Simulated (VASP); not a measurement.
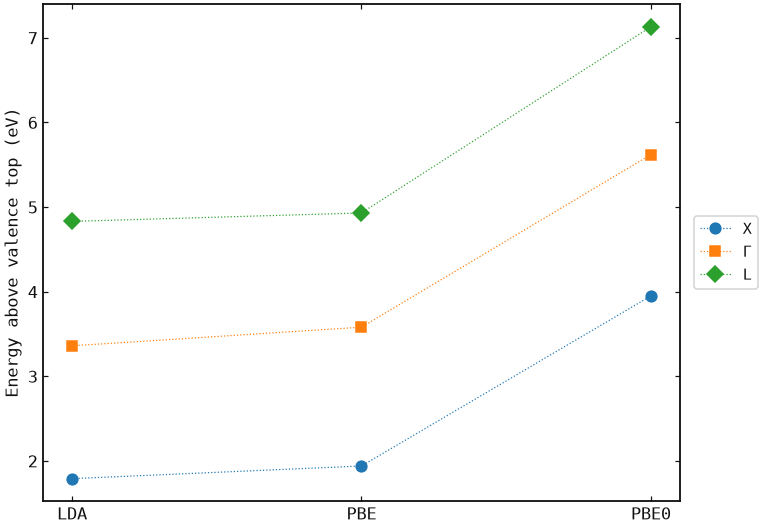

Lowest conduction level at each named k point, counted from the valence-band top at X, by several methods on one cell of rocksalt BaO, space group Fm-3m, 2 atoms in the primitive cell; cubic a = 5.523 Å. All runs are without spin-orbit coupling and carry no moments.

```
method  program  X (eV)  Γ (eV)  L (eV)
   LDA     VASP    1.79    3.36    4.83
   PBE     VASP    1.94    3.58    4.93
  PBE0     VASP    3.95    5.62    7.13
```

What does HSE06 give? It was run as: HSE06, VASP PAW PBE potentials, release 64 (Ba_sv, O), 8×8×8 k mesh, 520 eV cutoff, Fermi-Dirac smearing of 0.05 eV (VASP).

HSE06 screens off the long-range part of PBE0's exact exchange, so it lies between PBE and PBE0, here 0.71 eV under PBE0 at X. HSE06 gives 3.24 eV at X, 4.93 eV at Γ and 6.39 eV at L, which is +1.30 eV from PBE at X.

Does HSE06 shift these levels rigidly from PBE?

The shifts are +1.30 eV at X, +1.35 eV at Γ and +1.46 eV at L: a spread of 0.16 eV on a mean of 1.37 eV, so one shift describes them well.

How do the methods rank at X?

From low to high: LDA 1.79, PBE 1.94, HSE06 3.24, PBE0 3.95 eV.

Settings. LDA: VASP PAW LDA potentials, release 64 (Ba_sv, O), 12×12×12 k mesh, 520 eV cutoff, Fermi-Dirac smearing of 0.05 eV (VASP 6.6.1). PBE: VASP PAW PBE potentials, release 64 (Ba_sv, O), 12×12×12 k mesh in the self-consistent step, 520 eV cutoff, Fermi-Dirac smearing of 0.05 eV (VASP 6.6.1). PBE0: VASP PAW PBE potentials, release 64 (Ba_sv, O), 8×8×8 k mesh, 520 eV cutoff, Fermi-Dirac smearing of 0.05 eV (VASP 6.6.1).

Spin-orbit coupling is left out, which matters for Ba. LDA, GGA and most meta-GGA functionals understate gaps. HSE06 and PBE0: the PAW data sets were made with another functional.

Time and hardware: 4 timed runs behind this (inputs of 2 atoms) took 36 s to 73 min of wall time each, on one MPI rank of Intel Xeon Platinum 8559C (Emerald Rapids). Among them: LDA single point, 36 s; HSE06 single point, 68 min; PBE0 single point, 73 min. Launch command: `mpirun -np 1 vasp_std > vasp.out`. This isn't a like-for-like benchmark. The hosts were shared, so the times are rough.
